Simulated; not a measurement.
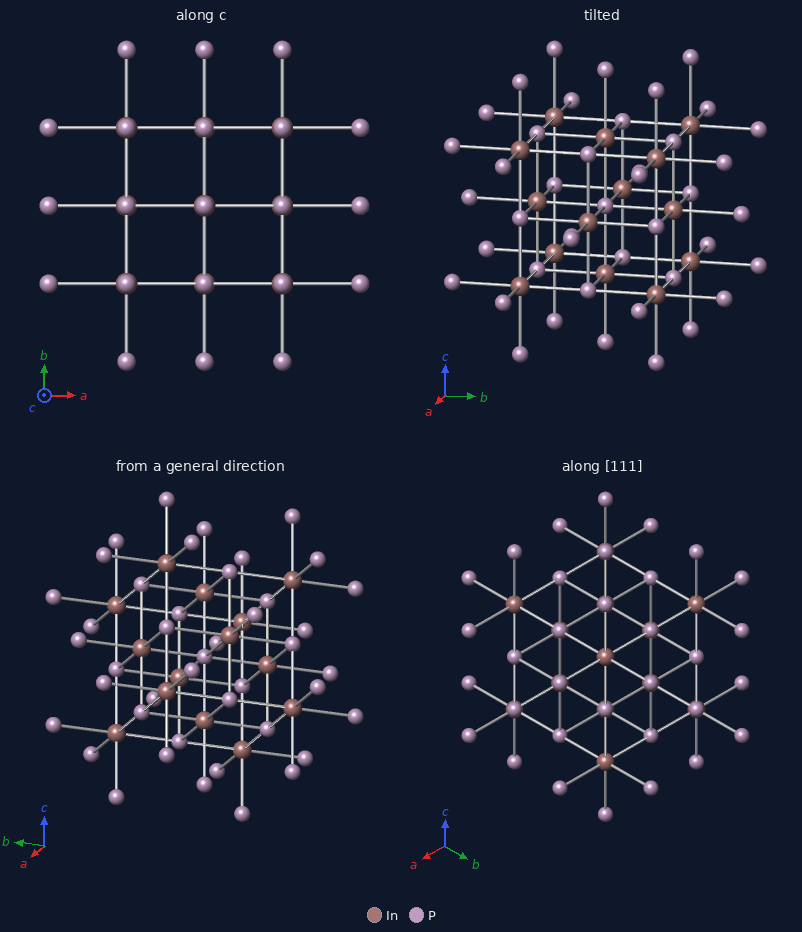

Drawn in the ball-and-stick manner and seen along the c axis, slightly off an axis, from a general direction and along [111]. The frame is the conventional unit cell; atoms at its boundary are shown with their periodic copies. Some neighbours outside the box are added.

Cell constants: a = 5.54 Å, b = 5.54 Å, c = 5.54 Å, α = 90.00°, β = 90.00°, γ = 90.00°.

Connected in the drawing: In–P up to 3.24 Å (cut-off distances).

The composition is InP.

Q: To which lattice type does it belong?

A: Face-centred cubic.

Q: To which structure type does it belong?

A: Rock salt (NaCl type).

Q: What is the topology of the bonding, in broad terms?

A: The bonds build a three-dimensional framework.

Origin of the cell: a textbook structure type filled with these elements (whether it is the usual form wasn't checked). The picture shows the end point of a geometry optimisation with the program, DFT PBE, scalar-relativistic, plane waves, PAW.

The PBE cell relaxation behind this (2 atoms in its input) took 31 s on one thread of Intel Xeon 6975P-C (Granite Rapids), with a peak memory of 0.63 GiB. The host was shared, and the program was a development build.
